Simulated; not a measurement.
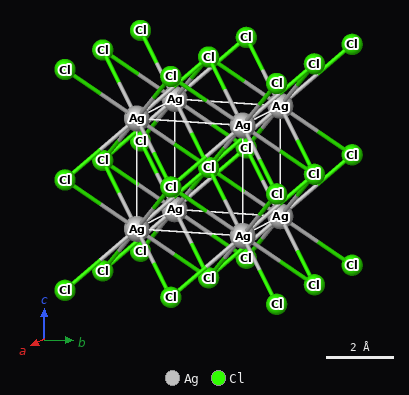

Ball-and-stick drawing of the structure, looking slightly off an axis. One conventional unit cell is outlined, and atoms on its boundary appear in each equivalent place. Bonded atoms from the next cells complete the picture.

AgCl, caesium chloride (CsCl, B2) type, space group Pm-3m (No. 221), a = 3.396 Å, b = 3.396 Å, c = 3.396 Å, α = 90.00°, β = 90.00°, γ = 90.00°. The structure comes from a structure type filled with these elements by a generator (whether the compound takes this form wasn't checked). Earlier steps of the study may have refined or changed the cell and positions. It was the input of a calculation with the program.

This one geometry was computed with an electronic-structure code (DFT, plane waves, PAW) at six levels of theory: Hartree-Fock, PBE with spin-orbit coupling, HSE06, PBE0, r2SCAN0 and LDA. It was relaxed beforehand with r2SCAN.

Q: Which level gives the highest pressure at this volume, and what does that say about its equilibrium volume?

A: Highest: Hartree-Fock (10.9 GPa), which points to the largest equilibrium volume. Lowest, with the smallest volume: LDA (-6.3 GPa). Levels within 0.5 GPa of each other can't be told apart.

Q: How does the band gap change with the level of theory?

A: LDA: a gap of 0.29 eV, indirect; PBE with spin-orbit coupling: a gap of 0.49 eV, indirect; HSE06: a gap of 2.01 eV, indirect; PBE0: a gap of 2.70 eV, indirect; r2SCAN0: a gap of 3.15 eV, indirect; Hartree-Fock: a gap of 9.94 eV, indirect.

Q: Collect the results in a table.

A:
| level | cutoff (eV) | k-mesh of the run's cell | gap (eV) | pressure (GPa) |
| --- | --- | --- | --- | --- |
| Hartree-Fock | 420 | 6×6×6 | 9.94 | 10.9 |
| PBE with spin-orbit coupling | 420 | 8×8×8 | 0.49 | 1.6 |
| HSE06 | 420 | 6×6×6 | 2.01 | 1.3 |
| PBE0 | 420 | 6×6×6 | 2.70 | 1.1 |
| r2SCAN0 | 500 | 6×6×6 | 3.15 | 0.2 |
| LDA | 420 | 8×8×8 | 0.29 | -6.3 |

Gaps are taken on the k-mesh, the band path or extra points of each run.

Cost: 6 timed runs behind this (inputs of 2 atoms) needed 5.2 s to 4.2 min of wall time each (median 3.7 min), on 2 threads (processor not recorded). Among them: LDA single point, 5.2 s; r2SCAN0 single point, 3.9 min; PBE0 single point, 3.9 min; HSE06 single point, 4.2 min. Launch command: `dft run input.yaml --threads 2 --pin off --max-ram 2211MiB --backend cpu --events-out ev --progress --plain --runs-dir out`. This isn't a like-for-like benchmark. The program was a development build.
